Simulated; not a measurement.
System: CaO.

The calculation's input:

```
crystal:
  lattice:
    - [3.0030793531, 0.0, 0.0]
    - [0.0, 3.0030793531, 0.0]
    - [0.0, 0.0, 3.0030793531]
  atoms:
    - { symbol: Ca, position: [0.0, 0.0, 0.0] }
    - { symbol: O, position: [0.5, 0.5, 0.5] }
kpoints:
  mp_grid: { grid: [6, 6, 6] }
  band_path:
    path:
      - [0.0, 0.0, 0.0]
      - [0.0, 0.5, 0.0]
      - [0.5, 0.5, 0.0]
      - [0.5, 0.5, 0.5]
      - [0.0, 0.5, 0.5]
    npoints: 1
hamiltonian:
  xc: hse06
scf:
  occupations: { method: fixed }
  n_extra_bands: 4
output:
  forces: true
  stress: true
  eigenvalues: true
  write_density: true
  write_potential: true
  elf: true
  volumetric_format: npy
```

Launched as:

```sh
dft run input.yaml --threads 4 --pin off --max-ram 3686MiB --backend cpu --events-out ev --progress --plain --runs-dir out
```

Below, planes, directions and counts refer to the conventional cell (a = 3.00 Å, b = 3.00 Å, c = 3.00 Å, α = 90.00°, β = 90.00°, γ = 90.00°).

Space group Pm-3m; started from the CsCl prototype, which need not be the ambient phase; changed on purpose from its base cell (hydrostatic strain +3.4%); computed pressure about −9 GPa in this cell.

All numbers below come from DFT, HSE06, plane waves, PAW.

What can the converged valence pseudo-density and electron localisation function tell about the bonding?

Answer. Ca–O (2.60 Å): ρ is about 0.17 e/Å³ halfway; the ELF is about 0.10 at the midpoint: a largely ionic contact.

Metal or insulator at this level of theory?

Answer. It is gapped, with a Kohn–Sham gap of 4.5 eV on the k-point mesh, an upper bound to the gap of this method.

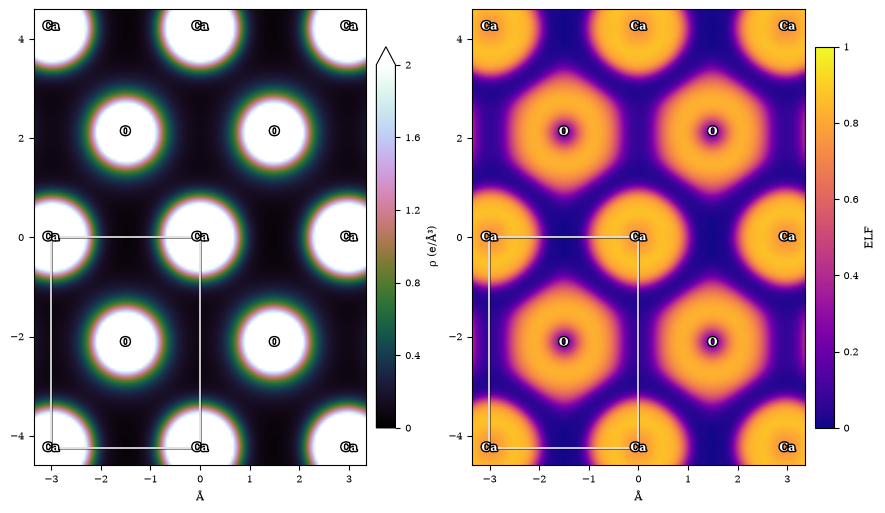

Computed valence pseudo-density and electron localisation function on the (101̄) plane of the conventional cell, in this order. 

Core electrons are frozen (PAW), and the valence fields are smoothed inside the atomic spheres.

Timing: the HSE06 single point behind this (2 atoms in its input) needed 17 s (wall time) on 4 threads of Arm Neoverse N1, with a peak memory of 0.79 GiB. The host was shared, so the time is rough. The program was a development build.
